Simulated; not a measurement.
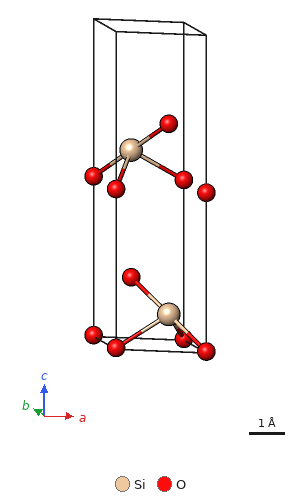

Phonons of a crystal of SiO2 (a generated structure), space group P6₃mc (No. 186), at the zone centre. A ball-and-stick model of the cell of the calculation, seen slightly off an axis.

Level of theory: DFT PBE+D3(BJ), scalar-relativistic, plane waves, PAW. (plane-wave cutoff 420 eV; k-point mesh 12 × 12 × 4; occupations fixed; no spin polarisation)

Frequencies are those without the non-analytic (LO–TO) term.

Give the spectrum at this point.

The calculation's cell holds 6 atoms, so there are 15 optical modes, in 9 levels when close ones are counted together. No level is unstable.

```csv
level,symmetry,frequency (cm⁻¹),activity
1,E₂,34,Raman-active
2,B₁,83,silent
3,E₂,537,Raman-active
4,E₁,539,infrared- and Raman-active
5,4-fold,556,not assigned
6,B₁,686,silent
7,A₁,693,infrared- and Raman-active
8,A₁,836,infrared- and Raman-active
9,B₁,943,silent
```

The displacement patterns (one member of each degenerate set), 6 of the levels:

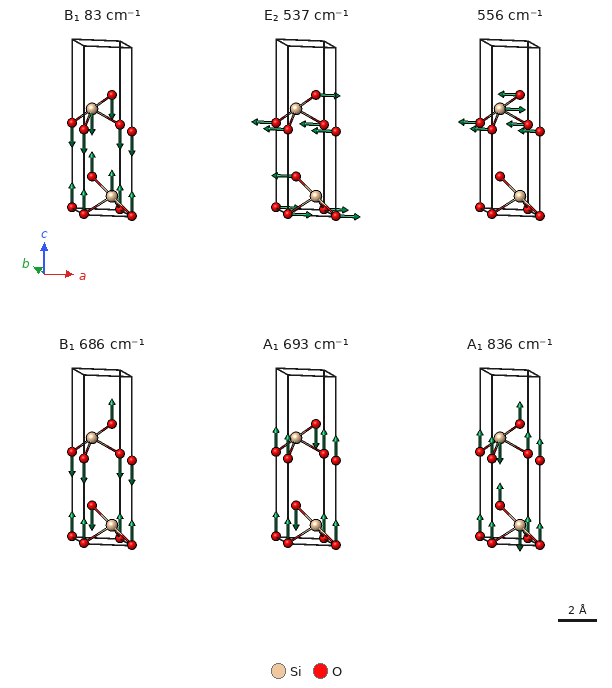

The PBE+D3(BJ) phonon run behind this took 6.1 min of wall time on one thread of AMD EPYC 9R45 (Zen 5), with a peak memory of 1.2 GiB. Launch command: `dft run input.yaml --threads 1 --pin off --max-ram 2560MiB --backend cpu --events-out ev --progress --plain --runs-dir out`. The host was shared, and the program was a development build.
